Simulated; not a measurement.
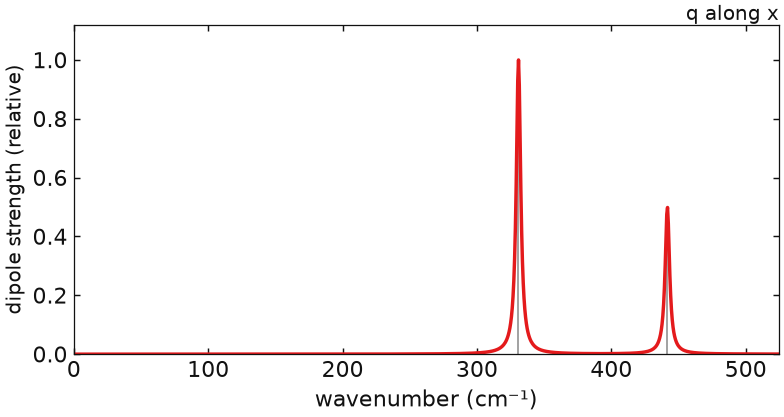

Method: optical phonons of an insulator on the approach to the zone centre along x, y and z with the field of polar modes, imaginary frequencies are negative; plane waves with PAW datasets. Level: r2SCAN with D3(BJ), no spin polarisation.

- wave cutoff: 500 eV
- k mesh: 8×8×8
- occupations: fixed
- pressure: 1.9 GPa

Starting cell:
```cif
data_structure
_symmetry_space_group_name_H-M 'P 1'
_symmetry_Int_Tables_number 1
_cell_length_a 3.5084
_cell_length_b 3.5084
_cell_length_c 3.5084
_cell_angle_alpha 60.000
_cell_angle_beta 60.000
_cell_angle_gamma 60.000
_cell_volume 30.54
loop_
_atom_site_label
_atom_site_type_symbol
_atom_site_fract_x
_atom_site_fract_y
_atom_site_fract_z
_atom_site_occupancy
Na1 Na 0.00000 0.00000 0.00000 1
F1 F 0.25000 0.25000 0.25000 1
```

Polar optical modes, transverse and longitudinal, approaching the zone centre along x for NaF, space group F-43m (No. 216) (cell built by us, not taken from a database). Lines are broadened by Lorentzians of 4 cm⁻¹ full width; the spectrum is scaled to its strongest line.

The transverse (TO, twofold) lines lie at 330.9 and the longitudinal (LO) ones at 441.7 cm⁻¹, the same along x, y and z by the cubic symmetry.

Note: dispersion damping borrowed.

Input of the run:
```
crystal:
  lattice:
    - [0.0, 2.4808, 2.4808]
    - [2.4808, 0.0, 2.4808]
    - [2.4808, 2.4808, 0.0]
  atoms:
    - { symbol: Na, position: [0.0, 0.0, 0.0] }
    - { symbol: F, position: [0.25, 0.25, 0.25] }
basis:
  ecutwfc: 500
kpoints:
  mp_grid: { grid: [8, 8, 8] }
hamiltonian:
  xc: r2scan
  dispersion: d3bj
scf:
  occupations: { method: fixed }
output:
  eigenvalues: true
phonons:
  method: dfpt
  dielectric: true
  rigid_motions: translations
  eigenvectors: true
```

Launched with:
```bash
dft run input.yaml --threads 1 --pin off --max-ram 2560MiB --backend cpu --events-out ev --progress --plain --runs-dir out
```

The r2SCAN+D3(BJ) phonon run behind this took 6.7 min of wall time on one thread of Intel Xeon at 2.5 GHz (Skylake/Cascade Lake), with a peak memory of 2.3 GiB. The host was shared with other jobs. The program was a development build.
